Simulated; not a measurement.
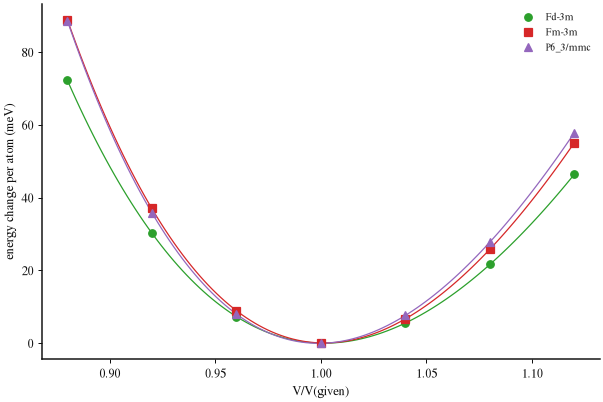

The figure shows the energy change per atom against V/V(given), with one curve for each structure, for Sb. Each energy curve has its own zero, so the curves don't rank the structures.

Calculation: plane-wave DFT, scalar-relativistic PAW made under PBE with cores redone for the functional, no dispersion; the given relaxed cell is scaled uniformly, energy at zero smearing counts from the unscaled cell, pressure at the given Fermi-Dirac smearing is positive in compression. Level: revPBE, no spin polarisation.

- wave cutoff: 420 eV
- smearing width: 0.1 eV

Settings that differ: Fd-3m: k mesh 9×9×9; Fm-3m: k mesh 13×13×13; P6_3/mmc: k mesh 14×14×4; V(given) differs: Fd-3m 43.88 Å³/atom, Fm-3m 27.89 Å³/atom, P6_3/mmc 27.88 Å³/atom.

> Order the curves by fitted bulk modulus, smallest first.

Fd-3m 29.0, Fm-3m 55.0, P6_3/mmc 56.5 GPa.

Cost: 21 timed runs behind this (revPBE equation of state) took 0.7 to 9.4 s of wall time each (median 0.99 s), on 2 threads (processor not recorded). The program was a development build.
